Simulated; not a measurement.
# Ge: a changed input and its effect

System: Ge (I4₁/amd, 2 atoms in the cell).
Method of run 1: DFT, PBE, all-electron LAPW, scalar-relativistic, no spin polarisation.

Text and figures count atoms from 1; the logs count them from 0 in places.

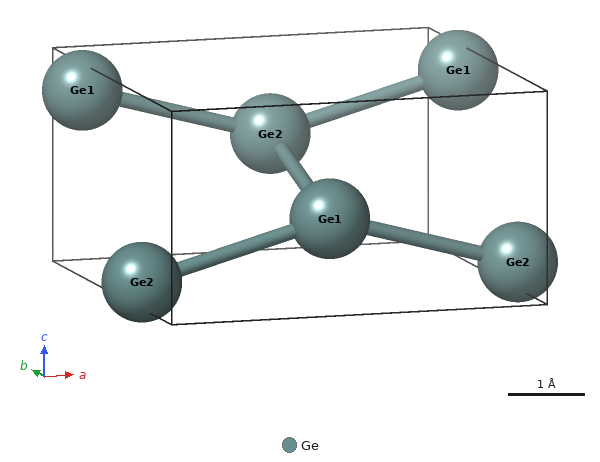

Figure 1. The input geometry (ball-and-stick view of the cell 2 times as large as that of the calculation, set on its symmetry axes, seen slightly off an axis; atoms are numbered from 1 in the order of the input). Near neighbours in the crystal (not all of them lie inside the picture): Ge has 6 Ge at 2.70 to 2.86 Å.

## The input, run 1
```yaml
crystal:
  lattice:
    - [-2.6003962924, 2.6003962924, 1.4278693722]
    - [2.6003962924, -2.6003962924, 1.4278693722]
    - [2.6003962924, 2.6003962924, -1.4278693722]
  atoms:
    - { symbol: Ge, position: [-0.375, -0.125, -0.25] }
    - { symbol: Ge, position: [0.375, 0.125, 0.25] }
kpoints:
  mp_grid: { grid: [17, 17, 17] }
  band_path:
    path:
      - [0.0, 0.0, 0.0]
      - [0.0, 0.0, 0.5]
      - [-0.5, 0.5, 0.5]
      - [0.0, 0.0, 0.0]
      - [0.3253768334, 0.3253768334, -0.3253768334]
      - [-0.3253768334, 0.6746231666, 0.3253768334]
      - [-0.5, 0.5, 0.5]
      - [0.0, 0.0, 0.5]
      - [0.25, 0.25, 0.25]
    npoints: 14
scf:
  occupations: { method: fermi_dirac, width: 0.1 }
hamiltonian:
  xc: pbe
  pseudopotentials: { kind: all_electron, lapw: { basis_error: 0.001 } }
output:
  forces: true
  stress: true
  eigenvalues: true
  populations: true
  dos: { projected: true, de: 0.2, e_range: [-14, 8] }
```

Launched with:
```bash
dft run input.yaml --threads 1 --pin off --max-ram 2048MiB --backend cpu --events-out ev --progress --plain --runs-dir out
```

Hardware: 1 thread of Arm Neoverse V1, 112 GiB of memory available, shared host.

## Output, shortened to warnings, some set-up lines, iterations and results (run 1)
```
Basis set: ecut = 247.36210060105236 eV, 343 PW (Γ), FFT grids on a1+a2, a2, a3, exchange–correlation at level 2
Symmetry: 16 space group operations
k-points: 405 of 4913
Initial density: superposition of atomic densities (chi_scale 0.1, normalization cell)
[...]
SCF iter   1: F=—  HF=-114232.183820 eV  |F-HF|=—  |Δ(HF+E_count)|=         —  Δρ=1.29e-2  dr2=3.84e-2  ethr=8.70e-5  ⟨swp⟩=3.0  Hψ=72751  notcnv=0
SCF iter   2: F=—  HF=-114232.168969 eV  |F-HF|=—  |Δ(HF+E_count)|=   1.49e-2  Δρ=8.67e-3  dr2=2.02e-2  ethr=8.70e-5  ⟨swp⟩=2.0  Hψ=32076  notcnv=0
SCF iter   3: F=—  HF=-114232.170119 eV  |F-HF|=—  |Δ(HF+E_count)|=   1.15e-3  Δρ=5.09e-3  dr2=7.71e-3  ethr=4.59e-5  ⟨swp⟩=2.0  Hψ=32052  notcnv=0
SCF iter   4: F=—  HF=-114232.171158 eV  |F-HF|=—  |Δ(HF+E_count)|=   1.04e-3  Δρ=1.86e-3  dr2=1.35e-3  ethr=1.75e-5  ⟨swp⟩=2.0  Hψ=32061  notcnv=0
SCF iter   5: F=—  HF=-114232.171294 eV  |F-HF|=—  |Δ(HF+E_count)|=   1.35e-4  Δρ=3.30e-4  dr2=5.32e-5  ethr=1.21e-7  ⟨swp⟩=2.0  Hψ=54482  notcnv=0
SCF iter   6: F=—  HF=-114232.171306 eV  |F-HF|=—  |Δ(HF+E_count)|=   1.29e-5  Δρ=1.16e-4  dr2=6.12e-6  ethr=1.21e-7  ⟨swp⟩=2.1  Hψ=32123  notcnv=0
SCF iter   7: F=-114232.171309 eV  HF=-114232.171309 eV  |F-HF|=1.59e-8  |Δ(HF+E_count)|=   2.18e-6  Δρ=1.83e-5  dr2=9.40e-8  ethr=1.39e-8  ⟨swp⟩=3.0  Hψ=33426  notcnv=0
SCF 1 converged in 7 iterations: F = -114232.171309 eV  dr2 = 9.40e-8
NSCF: frozen V_eff on 113 k-points
SCF converged after 7 iterations
Free energy (F): -114232.171309 eV
Harris-Foulkes:  -114232.171309 eV  (|F-HF|=1.59e-8)
Internal energy: -114232.145170 eV  (E = F + TS)
E sigma→0 (E₀):  -114232.158240 eV
Entropy (-TS):   -0.026138 eV (-13.069 meV/atom)
Fermi energy:    12.183098 eV
--- Per-component energies (eV) ---
  E_band       = -1981.560998
  E_kinetic    = 116627.015710
  E_xc         = -4339.856062
  E_electrostatic = -226519.304818  (all electrons and nuclei)
  E_smearing   = -0.026138  (= −TS)
  E_closure    = 0.000000  (closes the sum)
  E_atoms      = -114223.599835  (free atoms, spherical and without spin; not in F)
  Σ components = -114232.171309   (vs F -114232.171309, Δ=0.00e0)
  Basis errors (estimates in eV, not in F): energy 3.3e-4 per atom: plane waves 3.1e-4 (1.7e-4 summed), levels above the bands 3.9e-37, relativity 1.7e-8, radial functions 2.2e-5, core shells 2.9e-11; eigenvalues (radial functions only) 5.1e-6; not estimated: angular momenta, meshes, grids; target …
--- Forces (eV/Å), atoms counted from 1 ---
  atom   1  Ge     0.00000000     0.00000000     0.00000000
  atom   2  Ge     0.00000000    -0.00000000     0.00000000
  max |Σ_I F_I| component: 8.67e-19 eV/Å
--- Stress (GPa, compression-positive) ---
        0.016209       0.000000       0.000000
        0.000000       0.016209       0.000000
        0.000000       0.000000       0.038395
  P = ⅓ Tr σ = 0.0236 GPa (0.236 kbar)
--- Löwdin populations: 2 sites ---
  site symbol       q [e]
     0     Ge     31.9756
     1     Ge     31.9756
  spilling = 0.000761 (of n_electrons = 64.000000)
```

For run 2 the input was changed thus:
```diff
-  occupations: { method: fermi_dirac, width: 0.1 }
+  occupations: { method: cold, width: 0.025 }
-  dos: { projected: true, de: 0.2, e_range: [-14, 8] }
```

Predict how the results change.

The energy of run 2 (smearing taken to zero) is 0.14 meV per atom lower, which measures how much it depends on this numerical setting. The number of SCF iterations is the same.

## Output, shortened to warnings, some set-up lines, iterations and results (run 2)
```
Basis set: ecut = 247.36210060105236 eV, 343 PW (Γ), FFT grids on a1+a2, a2, a3, exchange–correlation at level 2
Symmetry: 16 space group operations
k-points: 405 of 4913
Initial density: superposition of atomic densities (chi_scale 0.1, normalization cell)
[...]
SCF iter   1: F=—  HF=-114232.171120 eV  |F-HF|=—  |Δ(HF+E_count)|=         —  Δρ=1.29e-2  dr2=3.85e-2  ethr=8.74e-5  ⟨swp⟩=3.0  Hψ=72740  notcnv=0
SCF iter   2: F=—  HF=-114232.156204 eV  |F-HF|=—  |Δ(HF+E_count)|=   1.49e-2  S|Δr|=    0.00e0  Δρ=8.69e-3  dr2=2.03e-2  ethr=8.74e-5  ⟨swp⟩=2.0  Hψ=33941  notcnv=0  defer=1
SCF iter   3: F=—  HF=-114232.157351 eV  |F-HF|=—  |Δ(HF+E_count)|=   1.15e-3  S|Δr|=    0.00e0  Δρ=5.10e-3  dr2=7.76e-3  ethr=4.62e-5  ⟨swp⟩=2.0  Hψ=31906  notcnv=0  defer=1
SCF iter   4: F=—  HF=-114232.158389 eV  |F-HF|=—  |Δ(HF+E_count)|=   1.04e-3  S|Δr|=    0.00e0  Δρ=1.87e-3  dr2=1.36e-3  ethr=1.76e-5  ⟨swp⟩=2.0  Hψ=32822  notcnv=0
SCF iter   5: F=—  HF=-114232.158524 eV  |F-HF|=—  |Δ(HF+E_count)|=   1.35e-4  S|Δr|=    0.00e0  Δρ=3.31e-4  dr2=5.33e-5  ethr=1.21e-7  ⟨swp⟩=2.0  Hψ=54887  notcnv=0
SCF iter   6: F=—  HF=-114232.158537 eV  |F-HF|=—  |Δ(HF+E_count)|=   1.30e-5  S|Δr|=    0.00e0  Δρ=1.16e-4  dr2=6.15e-6  ethr=1.21e-7  ⟨swp⟩=2.1  Hψ=31979  notcnv=0
SCF iter   7: F=-114232.158539 eV  HF=-114232.158539 eV  |F-HF|=1.53e-8  |Δ(HF+E_count)|=   2.22e-6  S|Δr|=    0.00e0  Δρ=1.84e-5  dr2=9.54e-8  ethr=1.40e-8  ⟨swp⟩=3.0  …
SCF 1 converged in 7 iterations: F = -114232.158539 eV  dr2 = 9.54e-8
NSCF: frozen V_eff on 113 k-points
SCF converged after 7 iterations
Stability not checked: this state was not tested for a lower state beside it, because cold or Methfessel-Paxton smearing, or corrected tetrahedra, fill the levels in a way that the test cannot read (fill_not_monotonic; see scf.lower_state_search)
Free energy (F): -114232.158539 eV
Harris-Foulkes:  -114232.158539 eV  (|F-HF|=1.53e-8)
Internal energy: -114232.158494 eV  (E = F + TS)
E sigma→0 (E₀):  -114232.158524 eV
Entropy (-TS):   -0.000045 eV (-0.022 meV/atom)
Fermi energy:    12.162971 eV
--- Per-component energies (eV) ---
  E_band       = -1981.616259
  E_kinetic    = 116626.958738
  E_xc         = -4339.853918
  E_electrostatic = -226519.263315  (all electrons and nuclei)
  E_smearing   = -0.000045  (= −TS)
  E_closure    = 0.000000  (closes the sum)
  E_atoms      = -114223.599835  (free atoms, spherical and without spin; not in F)
  Σ components = -114232.158539   (vs F -114232.158539, Δ=0.00e0)
  Basis errors (estimates in eV, not in F): energy 3.3e-4 per atom: plane waves 3.1e-4 (1.7e-4 summed), levels above the bands 0.0e0, relativity 1.6e-8, radial functions 2.2e-5, core shells 3.0e-11; eigenvalues (radial functions only) 5.1e-6; not estimated: angular momenta, meshes, grids; target …
--- Forces (eV/Å), atoms counted from 1 ---
  atom   1  Ge     0.00000000    -0.00000000     0.00000000
  atom   2  Ge    -0.00000000    -0.00000000     0.00000000
  max |Σ_I F_I| component: 5.20e-18 eV/Å
--- Stress (GPa, compression-positive) ---
       -0.112028       0.000000       0.000000
        0.000000      -0.112028       0.000000
        0.000000       0.000000       0.009519
  P = ⅓ Tr σ = -0.0715 GPa (-0.715 kbar)
--- Löwdin populations: 2 sites ---
  site symbol       q [e]
     0     Ge     31.9757
     1     Ge     31.9757
  spilling = 0.000759 (of n_electrons = 64.000000)
```

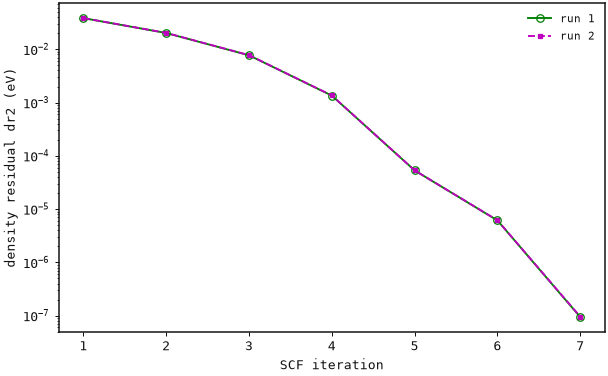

Figure 2. Convergence of the two runs: density residual dr2 against the SCF iteration. Run 1 takes 7 iterations in all, and run 2 takes 7.

## The two runs side by side

| quantity | run 1 | run 2 |
| --- | --- | --- |
| outcome | converged | converged |
| free energy per atom (eV) | −57116.0857 | −57116.0793 |
| energy per atom, smearing taken to zero (eV) | −57116.0791 | −57116.0793 |
| pressure (GPa) | 0.02 | −0.07 |
| largest force (eV/Å) | 0.000 | 0.000 |
| SCF iterations | 7 | 7 |
| irreducible k-points | 405 | 405 |
| plane waves at Γ | 343 | 343 |
| wall time (shared host) | 90 s | 94 s |
